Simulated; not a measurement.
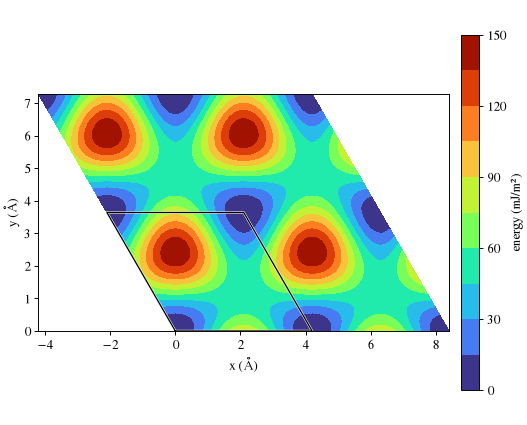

A bilayer of two InP sheets of the honeycomb type (4 atoms in the cell). The upper layer of a bilayer is slid over the lower one; relaxed at each slide: nothing; the origin of the map has P4 above In1; the distance between the facing planes is held at 3.81 Å. Places are given modulo a cell vector. The map is drawn in real space over the plane of the slide. Grid: 9 × 9 points; 19 points were computed and 62 follow by symmetry. Energies are in mJ/m², from the lowest grid point. At a held distance the lowest stacking need not be the one that binds best once the distance relaxes. Method: DFT PBE+D3(BJ), scalar-relativistic, plane waves, PAW. Settings: cutoff 420 eV, k-mesh 9×9×1, gaussian smearing 0.05 eV, no spin polarisation.

The picture shows filled contours, the outline of one cell of the 2 × 2 shown. Between grid points the surface is interpolated.

The lowest grid point is at (0/9, 0/9) of the cell vectors. The highest grid point, (3/9, 6/9) of the cell vectors, lies 147 mJ/m² above the lowest. On the interpolated surface the easiest way out of the lowest well to its copy in the next cell or period passes a barrier of about 50 mJ/m². Facing atoms of the upper layer at the lowest point: P above In; at the highest: P above P of a deeper plane.

The upper layer is now turned by 180 degrees about the normal; all else is set up alike.

Q: What will the new map look like?

A: The lowest place stays at (0/9, 0/9) of the cell vectors. The span from the lowest to the highest grid point shrinks from 147 to 109 mJ/m². The easiest pass out of the lowest well goes from about 50 to about 63 mJ/m² on the interpolated surfaces. In the new map: facing atoms of the upper layer at the lowest point: P above In; at the highest: P above P of a deeper plane.

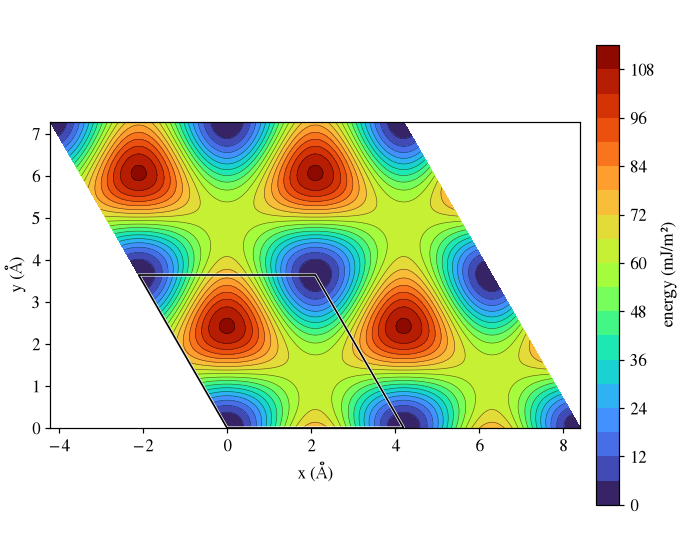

The map after the change, on a colour scale of its own. Drawn: filled contours, the outline of one cell of the 2 × 2 shown. Between grid points the surface is interpolated.

Timing: of two timed runs behind this (inputs of 4 atoms), the shorter took 4.1 min of wall time and the longer 6.9 min, on one thread of Intel Xeon Platinum 8259CL (Skylake/Cascade Lake) or Intel Xeon Platinum 8488C (Sapphire Rapids). Launch command: `dft run input.yaml --threads 1 --pin off --max-ram 3072MiB --backend cpu --events-out ev --progress --plain --runs-dir out`. The hosts were shared, and the program was a development build.
